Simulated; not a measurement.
**Run report: Si, nudged elastic band (part 3 of 3)**

Si (defect cell, 17 atoms in the cell); DFT PBE, scalar-relativistic, plane waves, PAW, PAW set soft_1, no spin polarisation; cutoff 420 eV, 2×2×2 k-mesh, Fermi–Dirac smearing of 0.05 eV. It belongs to a series of runs on one base structure; here: band between the two ends.

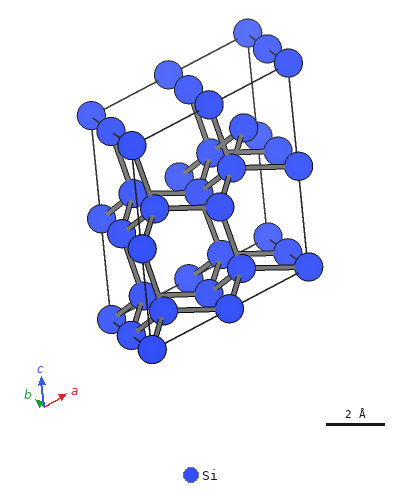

**Figure 1.** The starting structure (ball-and-stick view of the cell of the calculation, seen slightly off an axis).

### Output, continued
```
  k-point 7: bands = ["-5.3209", "-4.5858", "-3.1887", "-3.0207", "-2.7734", "-2.6091", "-2.5725", "-2.5024", "-0.3541", "-0.2760", "0.1176", "0.2117", "0.3459", "0.3930", "1.4755", "2.4259", "2.4410", "2.7276", "2.7793", "3.1269", "3.1743", "3.1850", "4.1044", "4.1620", "4.3052", "4.4020", "4.5083", "4.5690", "5.6956", "5.7406", "5.7888", "5.8194", "6.3315", "6.8478", "7.4584", "7.8122", "8.1301", "8.3015", "8.5214", "8.5832", "9.6621", "9.6836", "9.8645", "9.8899", "9.9249", "10.5423", "10.7293", "10.7545", "10.7643", "11.2198", "11.3983"]
this run last wrote the band of iteration 6 to [file]
--- NEB band (9 images, 6 band iterations, 507 SCF iterations) ---
  forward barrier  = 0.312055 eV
  backward barrier = 0.312073 eV
  lagrangian_above_aufbau_ev (what the smearing adds, to first order; not taken off the barriers): saddle image -0.018076 eV, end points -0.027004 and -0.027030 eV
  climbing image's point = a first-order saddle point (lowest curvatures found: -0.29 and 0.67 eV/Å²)
  energies are F+E_penalty+E_count in eV, relative to image 0
  image     s (Å)  Δ vs image 0  max|band force component| (eV/Å)
      0    0.0000      0.000000                                 —
      1    0.6090      0.126797                          1.846e-2
      2    0.9556      0.281189                          3.743e-2
      3    1.2912      0.293882                          1.111e-2
  *   4    1.6110      0.312055                          6.502e-3
      5    1.9303      0.294441                          1.036e-2
      6    2.2648      0.281485                          3.083e-2
      7    2.6105      0.128860                          1.737e-2
      8    3.2125     -0.000018                                 —
  saddle-point geometry (image 4):
  cell:  # Å, volume = 320.2060 Å³
    - [0.0, 5.43, 5.43]
    - [5.43, 0.0, 5.43]
    - [5.43, 5.43, 0.0]
  atoms:
    - { symbol: Si, position: [0.013188399133251653, -0.0016542905921684186, -0.009405245149288352] }
    - { symbol: Si, position: [0.12690667534831512, 0.11200561702025724, 0.13481093340942418] }
    - { symbol: Si, position: [0.00979231929738464, -0.025816945979512423, 0.5067745145040979] }
    - { symbol: Si, position: [0.15076457150428452, 0.11545205483401372, 0.618582103908998] }
    - { symbol: Si, position: [-0.018899423370680346, 0.48102142469490805, 0.05726321269839277] }
    - { symbol: Si, position: [0.1268289301165652, 0.6267367049046417, 0.13483207601808977] }
    - { symbol: Si, position: [0.009471247682076023, 0.5094803674819866, 0.5068485733302448] }
    - { symbol: Si, position: [0.10684484045979686, 0.6068467190498505, 0.6795446308956625] }
    - { symbol: Si, position: [0.4984838075004535, -0.0016376101543709443, -0.009564211548448526] }
    - { symbol: Si, position: [0.6441943026729678, 0.14411920043956217, 0.06798057146457137] }
    - { symbol: Si, position: [0.518116795316306, 0.018170968906743162, 0.4457142521562016] }
    - { symbol: Si, position: [0.6155032246838761, 0.11534002597072512, 0.6184976622290621] }
    - { symbol: Si, position: [0.49843166996836397, 0.5131127731030063, -0.009381441240899346] }
    - { symbol: Si, position: [0.6120766374439317, 0.6267871605293562, 0.13488511349210397] }
    - { symbol: Si, position: [0.4742063963975349, 0.5097609319020203, 0.5068322573557094] }
    - { symbol: Si, position: [0.6154564004235871, 0.6508668070883546, 0.6186279141283855] }
    - { symbol: Si, position: [0.812253040421986, 0.312349205800626, 0.5629978573476928] }
```

### The last band as extended XYZ (Å, eV, eV/Å)
```
17
Lattice="0.0000 5.4300 5.4300 5.4300 0.0000 5.4300 5.4300 5.4300 0.0000" Properties=species:S:1:pos:R:3:forces:R:3 image=0 energy=-10804.58010
Si   -0.0013    0.0370    0.0021    0.0048  -0.0118   0.0007
Si    1.3622    1.3555    1.3643    0.0151  -0.0171   0.0092
Si    2.6821    2.7192    0.0041    0.0110  -0.0008  -0.0010
Si    4.0474    4.1015    1.3862    0.0024  -0.0020  -0.0023
Si    2.7142    0.0006    2.7155   -0.0001   0.0015   0.0014
Si    4.0656    1.3540    4.0687   -0.0113  -0.0127  -0.0128
Si    5.4286    2.7173    2.7516    0.0050   0.0008  -0.0111
Si    6.7921    4.0793    4.0703    0.0154   0.0089  -0.0174
Si    0.0013    2.7184    2.6832   -0.0005   0.0018   0.0192
Si    1.3817    4.1003    4.0503   -0.0010   0.0030   0.0002
Si    2.7176    5.4370    2.7216    0.0000   0.0035   0.0033
Si    4.0532    6.7702    4.0551   -0.0152  -0.0137  -0.0137
Si    2.7474    2.7166    5.4313   -0.0071   0.0037   0.0039
Si    4.0682    4.0784    6.7933   -0.0197   0.0126   0.0131
Si    5.4313    5.3982    5.4332   -0.0003   0.0203   0.0017
Si    6.8115    6.7656    6.8149   -0.0004  -0.0004   0.0033
Si    5.4324    8.1521    5.4367    0.0020   0.0026   0.0024
17
Lattice="0.0000 5.4300 5.4300 5.4300 0.0000 5.4300 5.4300 5.4300 0.0000" Properties=species:S:1:pos:R:3:forces:R:3 image=2 energy=-10804.29891
Si   -0.0448    0.0570    0.0506   -0.0087   0.0026   0.0060
Si    1.3791    1.4174    1.2991   -0.0034  -0.0158   0.0075
Si    2.6797    2.7903   -0.0699    0.0323  -0.0283   0.0284
Si    3.9902    4.2051    1.4565    0.0021  -0.0060  -0.0119
Si    2.8442    0.1315    2.5903   -0.0408  -0.0381   0.0427
Si    4.1326    1.4185    4.0582   -0.0114  -0.0145   0.0095
Si    5.5044    2.7908    2.7567   -0.0343  -0.0330  -0.0304
Si    6.9203    4.2080    3.9435   -0.0275  -0.0239   0.0311
Si   -0.0443    2.6739    2.6517   -0.0069  -0.0086  -0.0021
Si    1.1422    3.8577    4.2879    0.0253   0.0266  -0.0202
Si    2.5102    5.2247    2.9199    0.0086   0.0067  -0.0141
Si    3.9794    6.7036    3.9242    0.0057   0.0009   0.0049
Si    2.7736    2.6734    5.4807    0.0029  -0.0083   0.0037
Si    4.1312    4.0980    6.7295   -0.0140  -0.0011   0.0086
Si    5.5028    5.3987    5.3610   -0.0244   0.0313   0.0236
Si    6.9254    6.7101    6.8904   -0.0081  -0.0018  -0.0128
Si    5.0776    7.7873    5.7695    0.1029   0.1114  -0.0744
17
Lattice="0.0000 5.4300 5.4300 5.4300 0.0000 5.4300 5.4300 5.4300 0.0000" Properties=species:S:1:pos:R:3:forces:R:3 image=3 energy=-10804.28622
Si   -0.0560    0.0596    0.0579   -0.0047   0.0017   0.0100
Si    1.3709    1.4271    1.2917    0.0145   0.0035  -0.0004
Si    2.6644    2.7981   -0.0805    0.0212  -0.0040   0.0086
Si    3.9765    4.2319    1.4539   -0.0075   0.0084   0.0087
Si    2.8862    0.1721    2.5470   -0.0234  -0.0241   0.0147
Si    4.1415    1.4277    4.0610    0.0020   0.0011  -0.0157
Si    5.5123    2.7976    2.7656   -0.0031  -0.0016  -0.0204
Si    6.9571    4.2429    3.9037   -0.0174  -0.0157   0.0190
Si   -0.0559    2.6602    2.6605   -0.0050  -0.0037  -0.0069
Si    1.1029    3.8192    4.3305   -0.0188  -0.0207   0.0106
Si    2.4860    5.2016    2.9461   -0.0104  -0.0115   0.0144
Si    3.9769    6.6930    3.9173   -0.0120  -0.0117  -0.0203
Si    2.7734    2.6603    5.4879    0.0031  -0.0025   0.0086
Si    4.1412    4.0872    6.7214    0.0037   0.0139   0.0006
Si    5.5125    5.3808    5.3496   -0.0030   0.0177   0.0071
Si    6.9469    6.6925    6.8842    0.0058  -0.0078   0.0082
Si    4.9009    7.6164    5.9607    0.0551   0.0571  -0.0469
17
Lattice="0.0000 5.4300 5.4300 5.4300 0.0000 5.4300 5.4300 5.4300 0.0000" Properties=species:S:1:pos:R:3:forces:R:3 image=5 energy=-10804.28566
Si   -0.0655   -0.0121    0.0677   -0.0039  -0.0042   0.0014
Si    1.3027    1.4151    1.3013   -0.0052   0.0042  -0.0015
Si    2.5589    2.8126   -0.0957   -0.0083   0.0002  -0.0037
Si    3.9926    4.1240    1.4382    0.0062  -0.0203  -0.0048
Si    2.9700    0.2548    2.4625    0.0192   0.0171  -0.0235
Si    4.1308    1.4153    4.1296    0.0061   0.0067   0.0014
Si    5.5273    2.8111    2.8700    0.0010   0.0022   0.0145
Si    7.0167    4.3012    3.8434    0.0179   0.0203  -0.0193
Si   -0.0658    2.6490    2.7283   -0.0026  -0.0016   0.0029
Si    1.1900    3.9049    4.2415    0.0132   0.0115  -0.0145
Si    2.5476    5.2616    2.8832    0.0245   0.0246  -0.0206
Si    3.9922    6.7074    4.0206    0.0047   0.0021   0.0199
Si    2.7035    2.6495    5.4975   -0.0038  -0.0035   0.0020
Si    4.1306    4.0178    6.7313    0.0043  -0.0055  -0.0020
Si    5.5284    5.2741    5.3344    0.0010  -0.0114  -0.0060
Si    6.8407    6.7072    6.8686   -0.0227   0.0062  -0.0069
Si    4.6052    7.3192    6.2536   -0.0515  -0.0487   0.0608
17
Lattice="0.0000 5.4300 5.4300 5.4300 0.0000 5.4300 5.4300 5.4300 0.0000" Properties=species:S:1:pos:R:3:forces:R:3 image=6 energy=-10804.29862
Si   -0.0580   -0.0176    0.0573    0.0089   0.0102  -0.0178
Si    1.2972    1.4062    1.3140   -0.0028   0.0024  -0.0074
Si    2.5709    2.8186   -0.0790    0.0034  -0.0124  -0.0076
Si    4.0011    4.1110    1.4296    0.0312  -0.0319  -0.0291
Si    2.9328    0.2158    2.4952   -0.0252  -0.0238   0.0282
Si    4.1210    1.4058    4.1257    0.0100   0.0098  -0.0004
Si    5.5189    2.8078    2.8413   -0.0035  -0.0077   0.0080
Si    6.9936    4.2768    3.8616   -0.0106  -0.0127   0.0049
Si   -0.0567    2.6564    2.7396    0.0134   0.0120   0.0004
Si    1.2322    3.9468    4.2007    0.0400   0.0390  -0.0343
Si    2.5858    5.2999    2.8476    0.0328   0.0348  -0.0225
Si    4.0036    6.7180    4.0407    0.0177   0.0163   0.0364
Si    2.6970    2.6555    5.4868    0.0076   0.0079  -0.0179
Si    4.1210    4.0084    6.7443    0.0031  -0.0030  -0.0078
Si    5.5321    5.2801    5.3489   -0.0099   0.0038  -0.0060
Si    6.8259    6.7157    6.8596   -0.0336   0.0288  -0.0284
Si    4.4215    7.1298    6.4207   -0.0826  -0.0737   0.1013
17
Lattice="0.0000 5.4300 5.4300 5.4300 0.0000 5.4300 5.4300 5.4300 0.0000" Properties=species:S:1:pos:R:3:forces:R:3 image=8 energy=-10804.58012
Si    0.0052   -0.0047   -0.0052    0.0152  -0.0177  -0.0153
Si    1.3247    1.3579    1.3556    0.0206  -0.0003  -0.0010
Si    2.6928    2.7381   -0.0259   -0.0021   0.0013  -0.0023
Si    4.0734    4.1053    1.3566    0.0015  -0.0137  -0.0016
Si    2.6954   -0.0216    2.7346   -0.0095  -0.0096   0.0096
Si    4.0744    1.3579    4.1053    0.0009  -0.0004  -0.0205
Si    5.4559    2.7381    2.7372    0.0023   0.0013   0.0022
Si    6.7924    4.0725    4.0676    0.0026  -0.0003  -0.0026
Si    0.0059    2.7193    2.7183    0.0132   0.0162   0.0158
Si    1.3578    4.0720    4.0722    0.0011  -0.0002  -0.0011
Si    2.7110    5.4239    2.7190   -0.0144  -0.0143   0.0144
Si    4.0744    6.7859    4.0369   -0.0005   0.0023   0.0132
Si    2.7117    2.7193    5.4241   -0.0158   0.0161  -0.0133
Si    4.0753    4.0386    6.7847   -0.0009   0.0134   0.0009
Si    5.4578    5.4039    5.4022   -0.0041   0.0039   0.0042
Si    6.8231    6.7860    6.7856   -0.0132   0.0022   0.0004
Si    4.0772    6.7876    6.7828    0.0029  -0.0003  -0.0030
```

The run was set up as follows.

### The input
```yaml
crystal:
  lattice:
    - [0.0, 5.43, 5.43]
    - [5.43, 0.0, 5.43]
    - [5.43, 5.43, 0.0]
  atoms:
    - { symbol: Si, position: [0.00372804, -0.00333508, 0.00308923] }
    - { symbol: Si, position: [0.12500945, 0.12623533, 0.1246231] }
    - { symbol: Si, position: [0.00379046, -0.00303834, 0.49698189] }
    - { symbol: Si, position: [0.13262953, 0.12265903, 0.62271191] }
    - { symbol: Si, position: [0.0001738, 0.49992293, -6.718e-05] }
    - { symbol: Si, position: [0.12496646, 0.62433833, 0.12438237] }
    - { symbol: Si, position: [0.00371708, 0.50302791, 0.49671142] }
    - { symbol: Si, position: [0.12500371, 0.6245997, 0.6262442] }
    - { symbol: Si, position: [0.49726427, -0.00311803, 0.00336605] }
    - { symbol: Si, position: [0.62328978, 0.12262481, 0.13183091] }
    - { symbol: Si, position: [0.5010233, 0.00019865, 0.5002734] }
    - { symbol: Si, position: [0.62358265, 0.12321113, 0.62322921] }
    - { symbol: Si, position: [0.49728871, 0.50295641, 0.00300627] }
    - { symbol: Si, position: [0.62646932, 0.62459091, 0.12460873] }
    - { symbol: Si, position: [0.49725083, 0.50334418, 0.49688907] }
    - { symbol: Si, position: [0.62328677, 0.63175283, 0.62267393] }
    - { symbol: Si, position: [0.75105034, 0.250185, 0.75025737] }
basis:
  ecutwfc: 420.0
kpoints:
  mp_grid: { grid: [2, 2, 2] }
hamiltonian:
  xc: pbe
  pseudopotentials: { kind: paw, paw: { folder: soft_1 } }
scf:
  occupations: { method: fermi_dirac, width: 0.05 }
  lower_state_search: "off"
neb:
  images: 7
  f_tol: 0.05
  initial_path: idpp
  max_iterations: 56
  spring: { min: 2.0, max: 10.0 }
  final_atoms:
    - { symbol: Si, position: [-0.00138946, 0.00043595, 0.00051975] }
    - { symbol: Si, position: [0.12788534, 0.1217731, 0.12218825] }
    - { symbol: Si, position: [0.00179139, -0.00655562, 0.50246458] }
    - { symbol: Si, position: [0.12785699, 0.12198141, 0.62818487] }
    - { symbol: Si, position: [0.00162245, 0.50199316, -0.00560964] }
    - { symbol: Si, position: [0.12788453, 0.62815355, 0.1221909] }
    - { symbol: Si, position: [0.00179013, 0.50230172, 0.50246744] }
    - { symbol: Si, position: [0.12409468, 0.62500449, 0.62589971] }
    - { symbol: Si, position: [0.50015581, 0.00045682, 0.00063287] }
    - { symbol: Si, position: [0.62489735, 0.12504919, 0.1250054] }
    - { symbol: Si, position: [0.50016864, 0.00056574, 0.49870286] }
    - { symbol: Si, position: [0.62140921, 0.12204005, 0.62830379] }
    - { symbol: Si, position: [0.50015612, 0.49875471, 0.00063411] }
    - { symbol: Si, position: [0.62135226, 0.62812478, 0.12239904] }
    - { symbol: Si, position: [0.49248508, 0.50240261, 0.5027126] }
    - { symbol: Si, position: [0.62140994, 0.62824904, 0.62830496] }
    - { symbol: Si, position: [0.87414471, 0.37499583, 0.37586818] }
  order_check: true
```

Launched with:
```bash
dft run input.yaml --threads 1 --pin off --max-ram 3072MiB --backend cpu --events-out ev --progress --plain --runs-dir out
```

### Summary

- outcome: converged
- highest image above the start: 0.312 eV
- highest image above the end: 0.312 eV
- electrons treated: 68
- hardware: 1 thread of Arm Neoverse V2, 24 GiB of memory available, shared host
- wall time: 6.7 min
- peak memory: 0.91 GiB

The k-point mesh may be coarse for a cell of this size, so the results may not be converged.
